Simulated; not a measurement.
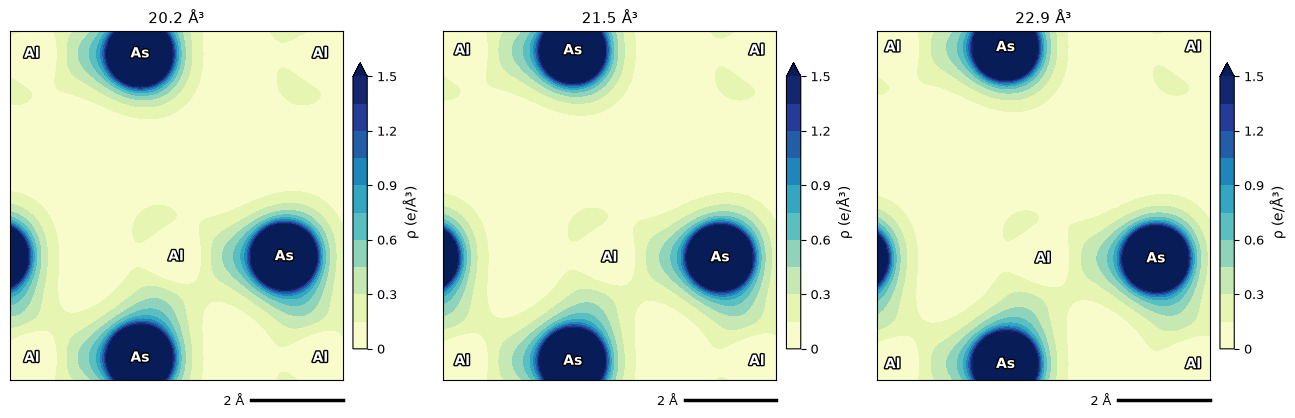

AlAs. The valence pseudo-density of cells scaled evenly to different volumes (given per atom above each panel), on the (110) plane of each (indices in the axes of the cell below), at one length scale and on one colour scale.

Started from the wurtzite prototype, which need not be the ambient phase.

Level of theory: DFT, r2SCAN, plane waves, PAW.

In a PAW calculation such maps are meaningful between the atoms, not at the nuclei.

The largest cell:

```
Al As
1.0
     4.00698    0.00000    0.00000
    -2.00349    3.47015    0.00000
     0.00000    0.00000    6.58414
Al As
2 2
Direct
  0.33333 0.66667 0.00026
  0.66667 0.33333 0.50026
  0.33333 0.66667 0.37474
  0.66667 0.33333 0.87474
```

| volume (Å³/atom) | Al–As contact in the plane (Å) | ρ at its midpoint (e/Å³) | pressure (GPa) | gap on the mesh (eV) | 
| --- | --- | --- | --- | --- |
| 20.25 | 2.359 | 0.554 | 12.0 | 2.06 | 
| 21.54 | 2.408 | 0.519 | 5.2 | 2.10 | 
| 22.21 | 2.432 | ? | ? | ? | 
| 22.89 | 2.457 | 0.486 | 0.0 | 2.13 | 

What values belong in the row with question marks?

Answer. Over the known rows ln ρ falls by 1.34 per Å of Al–As distance (a least-squares line), which gives 0.503 e/Å³ at 2.432 Å; the calculation gives 0.502 e/Å³. For the pressure, a straight line in volume between the neighbouring rows gives 2.6 GPa; the calculation gives 2.4. For the gap on the mesh, a straight line in volume between the neighbouring rows gives 2.11 eV; the calculation gives 2.12.

Run times: 4 timed runs behind this (r2SCAN single point; inputs of 4 atoms) took 8.8 to 11 s of wall time each, on 2 threads of AMD EPYC 7R13 (Zen 3). Launch command: `dft run input.yaml --threads 2 --pin off --max-ram 29491MiB --backend cpu --events-out ev --progress --plain --runs-dir out`. The hosts were shared, and the program was a development build.
